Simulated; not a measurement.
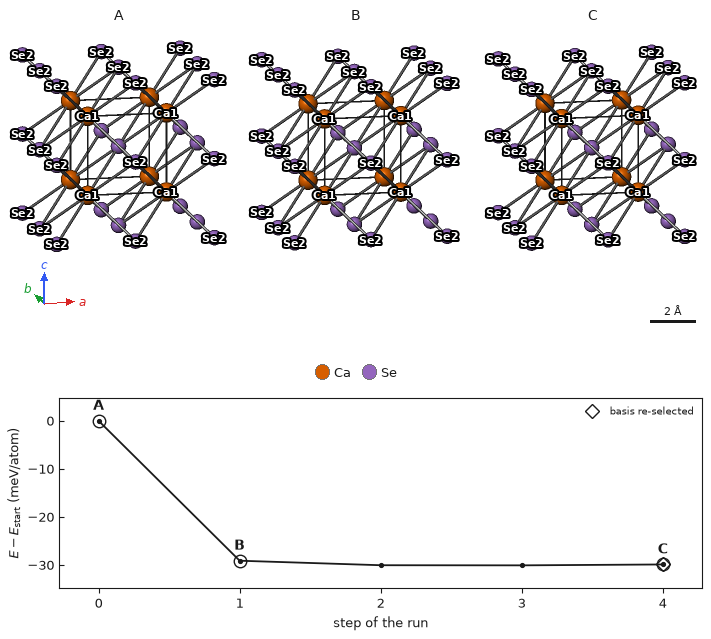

Frames of a relaxation of a crystal of CaSe (built on the CsCl type), marked on the history of the run. Style: ball-and-stick. Shown: the cell of the calculation, slightly off an axis.

These are results of DFT, LDA, plane waves, PAW, not measurements. Settings: plane-wave cutoff 420 eV; k-point mesh 6 × 6 × 6; occupations fermi dirac; smearing width 0.02 eV; no spin polarisation; cell and atoms relaxed; force threshold 0.005 eV/Å.

Q: Describe the path.

A: No atom moves by more than 0.005 Å relative to the cell. Cell: a = b = c 3.651 → 3.547 Å (−2.8 %). Volume −8.3 %. Near-neighbour distances that change, for instance: Ca1–Se2 3.162 → 3.072 Å. The space group stays Pm-3m (No. 221). After 3 accepted moves (4 points after the start) the energy has fallen by 29.9 meV per atom. All forces vanish by symmetry, so only the cell relaxes. The pressure goes from −4.40 to −0.01 GPa. At 1 point the geometry stayed and the basis and grid were re-selected for the new cell (energy shift of 0.2 meV per atom at most each time). The run took 2.3 s on 2 threads of Arm Neoverse V2, with other jobs on the host, peak memory 0.3 GiB. Energy changes below include the shifts from bases selected anew. From step 0 to 1: volume −9.7 %, energy −29.1 meV per atom. From step 1 to 4: volume +1.5 %, energy −0.8 meV per atom.

| step | E − E(0), meV/atom | pressure, GPa | volume, Å³/atom | note |
| --- | --- | --- | --- | --- |
| 0 | 0.00 | -4.40 | 24.338 |  |
| 1 | -29.10 | 0.96 | 21.981 |  |
| 2 | -30.04 | -0.13 | 22.369 |  |
| 3 | -30.07 | 0.00 | 22.321 |  |
| 4 | -29.88 | -0.01 | 22.321 | same geometry, new basis |
